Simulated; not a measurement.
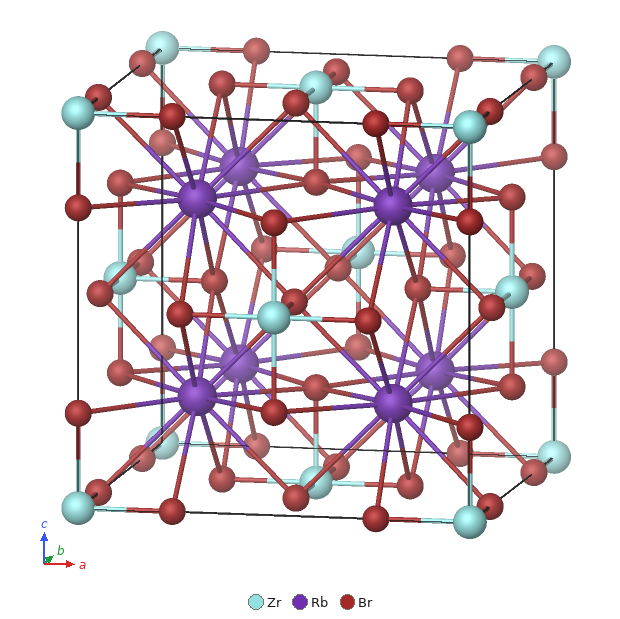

We look at a ball-and-stick model of the crystal slightly off an axis. The edges of the conventional unit cell are marked. Cell: a = 10.44 Å, b = 10.44 Å, c = 10.44 Å, α = 90.00°, β = 90.00°, γ = 90.00°.

About the cell: it is a generated cell, made by putting these elements into a known structure type (the compound may or may not exist in this form), and it is unrelaxed. It went into a calculation with the program.

**Notes on the structure:**

The solid is Rb2ZrBr6. It belongs to space group Fm-3m (No. 225) and has a face-centred cubic lattice. Cell content: 8 Rb, 4 Zr, 24 Br, that is 4 formula units. Zr is coordinated by six Br in an octahedral arrangement at about 2.5 Å. Rb is surrounded by twelve Br in a cuboctahedral arrangement at about 3.7 Å. Each Br atom is coordinated by four Rb and one Zr in a distorted square pyramidal arrangement (about 3.7 Å to Rb, 2.5 Å to Zr). With all bonds counted the structure is a three-dimensional framework. Leaving out the bonds to Rb, what remains is separate ZrBr6 groups.

Computational set-up: DFT, PAW plane waves, PBE, plane-wave cutoff 420 eV, k-points about 0.26 Å⁻¹ apart, Methfessel-Paxton smearing of 0.013 eV, no spin polarisation.

**Metal or not?**

A semiconductor at this level, with a gap of 2.91 eV on the k-mesh.

**How are the electrons shared out in a Bader analysis?**

Rb +0.86 e; Zr +2.13 e; Br -0.64 e.

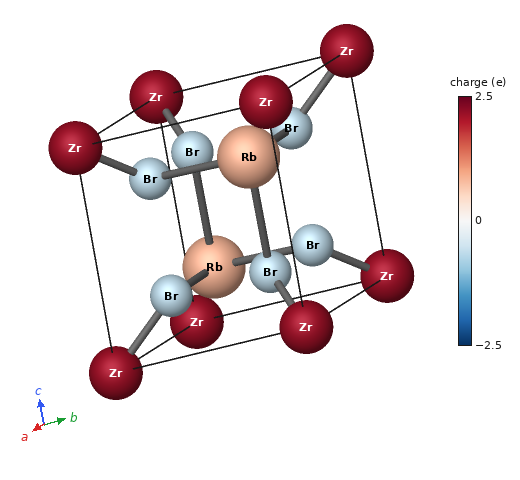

The atoms coloured by those charges. The run's cell of 9 atoms is drawn, so axes and origin can differ from the first picture.

**Does the calculation find this structure at rest?**

No. The largest force is 1.69 eV/Å, on Br. The pressure is 6.2 GPa, so the cell would expand.

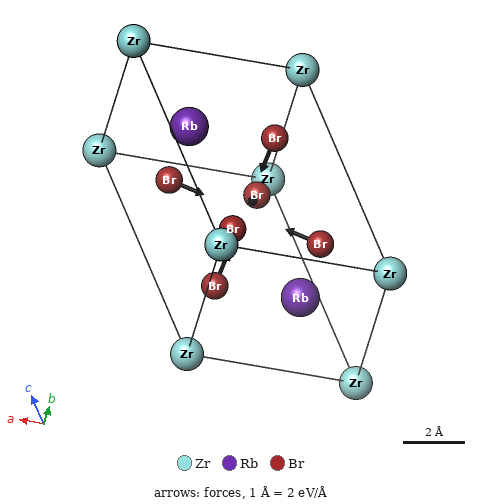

The forces as arrows. The run's cell of 9 atoms is drawn, so axes and origin can differ from the first picture.

Cost: the run behind this (9 atoms in its input) needed 83 s (wall time) on one thread (processor not recorded). The program was a development build.
